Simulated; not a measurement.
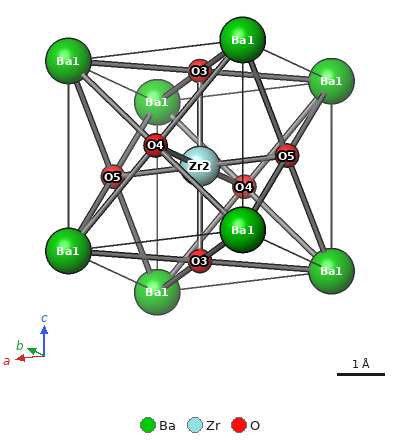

**Figure 1.** The input geometry of the first run (ball-and-stick view of the cell of the calculation, seen at an oblique angle; atoms are numbered from 1 in the order of the input).

## BaZrO3: a changed input and its effect

System: BaZrO3 (5 atoms in the cell).
Method of the first run: DFT, r2SCAN, plane waves, PAW, no spin polarisation.

The structure was built on a prototype by a generator; it need not be a known phase. The geometry comes from this level: r2SCAN. Text and figures count atoms from 1; the logs count them from 0 in places.

### Input, the first run
```yaml
crystal:
  lattice:
    - [4.2053551733, 0.0, 0.0]
    - [0.0, 4.2053551733, 0.0]
    - [0.0, 0.0, 4.2053551733]
  atoms:
    - { symbol: Ba, position: [0.0, 0.0, 0.0] }
    - { symbol: Zr, position: [0.5, 0.5, 0.5] }
    - { symbol: O, position: [0.5, 0.5, 0.0] }
    - { symbol: O, position: [0.5, 0.0, 0.5] }
    - { symbol: O, position: [0.0, 0.5, 0.5] }
kpoints:
  mp_grid: { grid: [6, 6, 6] }
hamiltonian:
  xc: r2scan
scf:
  occupations: { method: fixed }
  n_extra_bands: 5
output:
  forces: true
  stress: true
  eigenvalues: true
```

Command:
```bash
dft run input.yaml --threads 2 --pin off --max-ram 3686MiB --backend cpu --events-out ev --progress --plain --runs-dir out
```

Hardware: 2 threads of Intel Xeon @ 2.90GHz (Ice Lake), 64 GiB of memory available, shared host.

### Output, shortened to warnings, some set-up lines, iterations and results (the first run)
```
Basis set: ecut = 500 eV, 1863 PW (Γ), exchange–correlation on 128×128×128 points (64 copies of the dense FFT grid, shifted against one another)
Symmetry: 48 space group operations
k-points: 20 of 216
Initial density: superposition of atomic densities (neutral atoms: chi_scale 0, normalization atom), corrected by the library's trained network
[...]
SCF iter   1: F=—  HF=-11875.316221 eV  |F-HF|=—  |Δ(HF+E_count)|=         —  Δρ=1.17e-2  dr2=1.34e-1  dr2_τ=2.26e-1  ethr=1.77e-3  ⟨swp⟩=4.5  Hψ=2145  notcnv=0  defer=43
SCF iter   2: F=—  HF=-11875.425550 eV  |F-HF|=—  |Δ(HF+E_count)|=   1.09e-1  Δρ=5.71e-3  dr2=1.01e-2  dr2_τ=5.36e-3  ethr=3.35e-4  ⟨swp⟩=2.5  Hψ=1027  notcnv=0  defer=52
SCF iter   3: F=—  HF=-11875.424168 eV  |F-HF|=—  |Δ(HF+E_count)|=   1.38e-3  Δρ=2.37e-3  dr2=2.66e-3  dr2_τ=2.74e-4  ethr=2.53e-5  ⟨swp⟩=2.2  Hψ=925  notcnv=0  defer=56
SCF iter   4: F=—  HF=-11875.423685 eV  |F-HF|=—  |Δ(HF+E_count)|=   4.82e-4  Δρ=3.96e-4  dr2=6.18e-5  dr2_τ=1.26e-5  ethr=6.66e-6  ⟨swp⟩=2.5  Hψ=801  notcnv=0  defer=55
SCF iter   5: F=—  HF=-11875.423704 eV  |F-HF|=—  |Δ(HF+E_count)|=   1.87e-5  Δρ=8.36e-5  dr2=5.03e-6  dr2_τ=3.19e-7  ethr=1.54e-7  ⟨swp⟩=2.1  Hψ=802  notcnv=0  defer=53
SCF iter   6: F=—  HF=-11875.423705 eV  |F-HF|=—  |Δ(HF+E_count)|=   5.96e-7  Δρ=1.55e-5  dr2=1.76e-7  dr2_τ=2.07e-8  ethr=1.26e-8  ⟨swp⟩=2.0  Hψ=829  notcnv=0  defer=53
SCF iter   7: F=-11875.423704 eV  HF=-11875.423704 eV  |F-HF|=2.76e-9  |Δ(HF+E_count)|=   1.06e-8  Δρ=2.74e-6  dr2=6.21e-9  dr2_τ=4.15e-10  ethr=2.50e-10  ⟨swp⟩=10.7  Hψ=2843 …
SCF 1 converged in 7 iterations: F = -11875.423704 eV  dr2 = 6.21e-9
SCF converged after 7 iterations
Free energy (F): -11875.423704 eV
Harris-Foulkes:  -11875.423704 eV  (|F-HF|=2.76e-9)
Internal energy: -11875.423704 eV  (E = F + TS)
E sigma→0 (E₀):  -11875.423704 eV
Fermi energy:    9.391737 eV
--- Per-component energies (eV) ---
  E_band       = -125.965114
  E_kinetic    = 1035.240552
  E_local      = -1951.600368  (includes V_loc(G=0)·N_el)
  E_nonlocal   = 272.169365
  E_hartree    = 692.478077
  E_xc         = -538.160643
  E_vxc        = -682.769213  (∫ρ·V_xc dr)
  E_paw        = -8700.564108  (= ΣΔE_a)
  E_vpaw       = -224.270454  (= ΣTr[D̂ρ^β])
  E_aug_tail   = 0.003019  (compensation charges beyond the density's cutoff)
  E_vtau       = 40.303432  (kinetic-family band-sum trace: ∫τ·v_τ [+ j·A + Jᵃ·Aᵃ] dr)
  E_ewald      = -2684.799449
  E_core_change = -0.190148  (= ΣΔE_core)
  E_smearing   = -0.000000  (= −TS)
  E_closure    = -0.000000  (closes the sum)
  Σ components = -11875.423704   (vs F -11875.423704, Δ=0.00e0)
--- Forces (eV/Å), atoms counted from 1 ---
  atom   1  Ba    -0.00000000     0.00000000     0.00000000
  atom   2  Zr     0.00000000    -0.00000000    -0.00000000
  atom   3  O      0.00000000    -0.00000000     0.00000000
  atom   4  O      0.00000000    -0.00000000    -0.00000000
  atom   5  O      0.00000000     0.00000000    -0.00000000
  max |Σ_I F_I| component: 9.26e-29 eV/Å
--- Stress (GPa, compression-positive) ---
       -0.035703       0.000000       0.000000
        0.000000      -0.035703       0.000000
        0.000000       0.000000      -0.035703
  P = ⅓ Tr σ = -0.0357 GPa (-0.357 kbar)
```

The input of the second run differs as follows (lines with − go, lines with + come):
```diff
-    - [4.2053551733, 0.0, 0.0]
-    - [0.0, 4.2053551733, 0.0]
-    - [0.0, 0.0, 4.2053551733]
+    - [4.1628739337, 0.0, 0.0]
+    - [0.0, 4.1628739337, 0.0]
+    - [0.0, 0.0, 4.1628739337]
```

Predict how the results change.

With the same functional and potentials, the second run lies 7.1 meV per atom higher. The gap on the mesh goes from 3.73 to 3.81 eV. The pressure goes from −0.04 to 5.27 GPa. The volume per atom goes from 14.87 to 14.43 Å³. The cell is scaled evenly with the atoms at fixed fractional positions, so −ΔP/Δ ln V estimates the bulk modulus midway between the two volumes: about 170 GPa. The number of SCF iterations is the same. The plane waves at Γ go from 1863 to 1839.

### Output, shortened to warnings, some set-up lines, iterations and results (the second run)
```
Basis set: ecut = 500 eV, 1839 PW (Γ), exchange–correlation on 128×128×128 points (64 copies of the dense FFT grid, shifted against one another)
Symmetry: 48 space group operations
k-points: 20 of 216
Initial density: superposition of atomic densities (neutral atoms: chi_scale 0, normalization atom), corrected by the library's trained network
[...]
SCF iter   1: F=—  HF=-11875.270193 eV  |F-HF|=—  |Δ(HF+E_count)|=         —  Δρ=1.17e-2  dr2=1.26e-1  dr2_τ=2.44e-1  ethr=1.77e-3  ⟨swp⟩=4.5  Hψ=2157  notcnv=0  defer=41
SCF iter   2: F=—  HF=-11875.389967 eV  |F-HF|=—  |Δ(HF+E_count)|=   1.20e-1  Δρ=5.59e-3  dr2=9.74e-3  dr2_τ=4.85e-3  ethr=3.16e-4  ⟨swp⟩=2.5  Hψ=1031  notcnv=0  defer=52
SCF iter   3: F=—  HF=-11875.388647 eV  |F-HF|=—  |Δ(HF+E_count)|=   1.32e-3  Δρ=2.28e-3  dr2=2.36e-3  dr2_τ=2.60e-4  ethr=2.44e-5  ⟨swp⟩=2.2  Hψ=926  notcnv=0  defer=55
SCF iter   4: F=—  HF=-11875.388240 eV  |F-HF|=—  |Δ(HF+E_count)|=   4.07e-4  Δρ=3.95e-4  dr2=5.77e-5  dr2_τ=1.24e-5  ethr=5.89e-6  ⟨swp⟩=2.4  Hψ=792  notcnv=0  defer=55
SCF iter   5: F=—  HF=-11875.388262 eV  |F-HF|=—  |Δ(HF+E_count)|=   2.27e-5  Δρ=8.75e-5  dr2=5.20e-6  dr2_τ=3.47e-7  ethr=1.44e-7  ⟨swp⟩=2.1  Hψ=807  notcnv=0  defer=51
SCF iter   6: F=—  HF=-11875.388263 eV  |F-HF|=—  |Δ(HF+E_count)|=   5.02e-7  Δρ=1.67e-5  dr2=1.98e-7  dr2_τ=2.18e-8  ethr=1.30e-8  ⟨swp⟩=2.0  Hψ=820  notcnv=0  defer=51
SCF iter   7: F=-11875.388263 eV  HF=-11875.388263 eV  |F-HF|=3.10e-9  |Δ(HF+E_count)|=   1.80e-8  Δρ=2.86e-6  dr2=6.47e-9  dr2_τ=5.29e-10  ethr=2.50e-10  ⟨swp⟩=10.7  Hψ=2860 …
SCF 1 converged in 7 iterations: F = -11875.388263 eV  dr2 = 6.47e-9
SCF converged after 7 iterations
Free energy (F): -11875.388263 eV
Harris-Foulkes:  -11875.388263 eV  (|F-HF|=3.10e-9)
Internal energy: -11875.388263 eV  (E = F + TS)
E sigma→0 (E₀):  -11875.388263 eV
Fermi energy:    9.792023 eV
--- Per-component energies (eV) ---
  E_band       = -108.438915
  E_kinetic    = 1039.324412
  E_local      = -1917.528168  (includes V_loc(G=0)·N_el)
  E_nonlocal   = 272.421675
  E_hartree    = 683.053066
  E_xc         = -539.277813
  E_vxc        = -684.273124  (∫ρ·V_xc dr)
  E_paw        = -8700.996934  (= ΣΔE_a)
  E_vpaw       = -224.764115  (= ΣTr[D̂ρ^β])
  E_aug_tail   = 0.002902  (compensation charges beyond the density's cutoff)
  E_vtau       = 40.268840  (kinetic-family band-sum trace: ∫τ·v_τ [+ j·A + Jᵃ·Aᵃ] dr)
  E_ewald      = -2712.197254
  E_core_change = -0.190148  (= ΣΔE_core)
  E_smearing   = -0.000000  (= −TS)
  E_closure    = -0.000000  (closes the sum)
  Σ components = -11875.388263   (vs F -11875.388263, Δ=0.00e0)
--- Forces (eV/Å), atoms counted from 1 ---
  atom   1  Ba    -0.00000000     0.00000000     0.00000000
  atom   2  Zr     0.00000000    -0.00000000     0.00000000
  atom   3  O      0.00000000    -0.00000000     0.00000000
  atom   4  O     -0.00000000    -0.00000000     0.00000000
  atom   5  O      0.00000000    -0.00000000    -0.00000000
  max |Σ_I F_I| component: 3.22e-29 eV/Å
--- Stress (GPa, compression-positive) ---
        5.274532       0.000000       0.000000
       -0.000000       5.274532       0.000000
        0.000000       0.000000       5.274532
  P = ⅓ Tr σ = 5.2745 GPa (52.745 kbar)
```

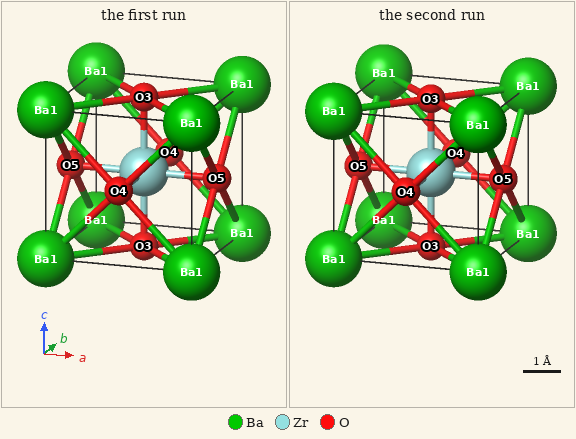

**Figure 2.** The two input geometries at one scale (ball-and-stick view of the cell of the calculation, seen slightly off an axis). No atom moves by more than 0.005 Å relative to the cell. The drawn cell changes as follows: a = b = c 4.205 → 4.163 Å (−1.0 %); the volume changes by −3.0 %. Among the contacts that change: Ba–O 2.974 → 2.944 Å, O–Zr 2.103 → 2.081 Å.

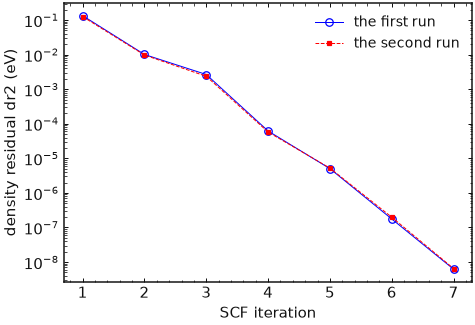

**Figure 3.** Convergence of the two runs: density residual dr2 against the SCF iteration. The first run takes 7 iterations in all, and the second run takes 7.

### The two runs side by side

| quantity | the first run | the second run |
| --- | --- | --- |
| outcome | converged | converged |
| free energy per atom (eV) | −2375.0847 | −2375.0777 |
| gap on the mesh (eV) | 3.73 | 3.81 |
| pressure (GPa) | −0.04 | 5.27 |
| volume per atom (Å³) | 14.87 | 14.43 |
| largest force (eV/Å) | 0.000 | 0.000 |
| SCF iterations | 7 | 7 |
| irreducible k-points | 20 | 20 |
| plane waves at Γ | 1863 | 1839 |
| wall time (shared host) | 3.6 s | 3.4 s |

For the second run: The cell is under a pressure of 5.3 GPa at this level, so it is not at its volume of zero pressure.
